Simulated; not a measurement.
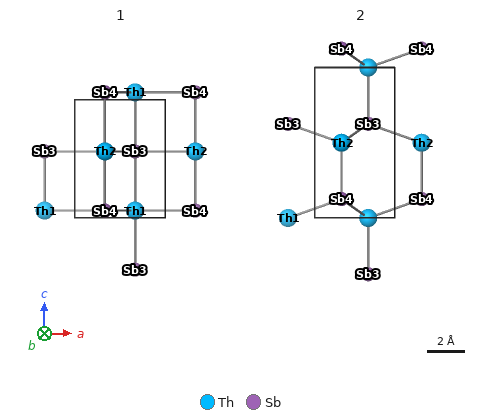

Two geometries of solid ThSb (built on the wurtzite type) (coarse preliminary run), drawn at one scale. One is the start of a relaxation, the other its converged end. The picture is a ball-and-stick view of the cell of the calculation, seen along the b axis.

Method: DFT PBE, scalar-relativistic, plane waves, PAW. Settings: plane-wave cutoff 420 eV; k-point mesh 4 × 4 × 2; occupations gaussian; smearing width 0.05 eV; no spin polarisation; cell relaxed at fixed volume; force threshold 0.01 eV/Å; at most 40 steps.

> Which geometry has the lower energy?

Structure 1 is the relaxed one. Case: volume 44.571 Å^3/atom. The largest moves relative to the cell, 0.40 Å, are those of Th1, Th2, Sb3 and Sb4. Sb4 goes along −c. Largest moves by element: Sb 0.40 Å, Th 0.40 Å. The drawn cell changes at constant volume: a = b 5.021 → 5.666 Å (+12.8 %), c 8.165 → 6.412 Å (−21.5 %). Near-neighbour distances that change, for instance: Th1–Sb3 5.109 → 3.206 Å, Th1–Sb4 3.076 → 3.271 Å, Th1–Sb3 (another image) 3.056 → 3.206 Å. New bonds form: Th1–Sb3 (5.11 → 3.21 Å), Th2–Sb4 (5.11 → 3.21 Å). Among the angles between lasting bonds that change: Sb3–Th1–Sb4 109.5° → 90.0°, Th1–Sb3–Th2 109.5° → 90.0°, Sb4–Th1–Sb4 109.4° → 120.0°. The space group (tolerance 0.01 Å) goes from P6_3mc (No. 186) to P6_3/mmc (No. 194). After 10 accepted moves (12 points after the start) the energy has fallen by 1.596 eV per cell of the calculation. The largest force component goes from 0.038 to 0.0002 eV/Å. The pressure goes from 0.00 to −4.88 GPa. The SCF was repeated twice at an unchanged geometry on a basis and grid sized afresh for the cell, which shifted the energy by 18.6 meV per cell of the calculation at most. Cost: 28 s on 2 threads of Arm Neoverse V2 (shared host), peak memory 0.43 GiB.

Limits of the set-up: the k-point mesh is coarse for a cell with partly filled bands.
